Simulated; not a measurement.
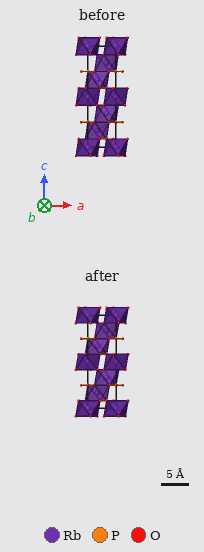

The structure of crystalline RbPO₃ (built on the NaCO3-167 type type) before (top) and after (bottom) a relaxation, at one scale.

The picture is a polyhedral view of the conventional cell (3 times the calculation's cell), seen along the b axis. Lengths and directions refer to the drawn axes.

Computed with DFT, r2SCAN+rVV10, plane waves, PAW. Set-up: plane-wave cutoff 500 eV; k-point mesh 4 × 4 × 4; occupations fermi dirac; smearing width 0.03 eV; no spin polarisation; cell and atoms relaxed; force threshold 0.01 eV/Å; at most 120 steps.

Q: Describe what moved and what it gained.

A: The largest moves relative to the cell, 0.027 Å, are those of O atoms. Rb and P stay in place. Cell: a = b 6.156 → 6.228 Å (+1.2 %), c 19.405 → 17.844 Å (−8.0 %). Volume −5.9 %. Some distances before and after: O–Rb 2.879 → 2.847 Å, O–P 1.492 → 1.482 Å. Among the angles between lasting bonds that change: O–Rb–O 91.5° → 95.2°, O–Rb–O 88.5° → 84.8°, Rb–O–Rb 113.1° → 110.1°. The space group stays R-3c (No. 167). The energy falls by 4.7 meV per atom in 5 accepted moves (6 points after the start). The largest force component goes from 0.5 to 0.00081 eV/Å. Pressure: −1.61 GPa at the start and 0.01 GPa at the end. At 1 point the geometry stayed and the basis and grid were re-selected for the new cell (energy shift of 0.4 meV per atom at most each time).

Time and hardware: the r2SCAN+rVV10 relaxation behind this (10 atoms in its input) took 60 s on 4 threads of Intel Xeon Platinum 8488C (Sapphire Rapids), with a peak memory of 1.9 GiB. The command was `dft run input.yaml --threads 4 --pin off --max-ram 4608MiB --backend cpu --events-out ev --progress --plain --runs-dir out`. The host was shared, so the time is rough. The program was a development build.
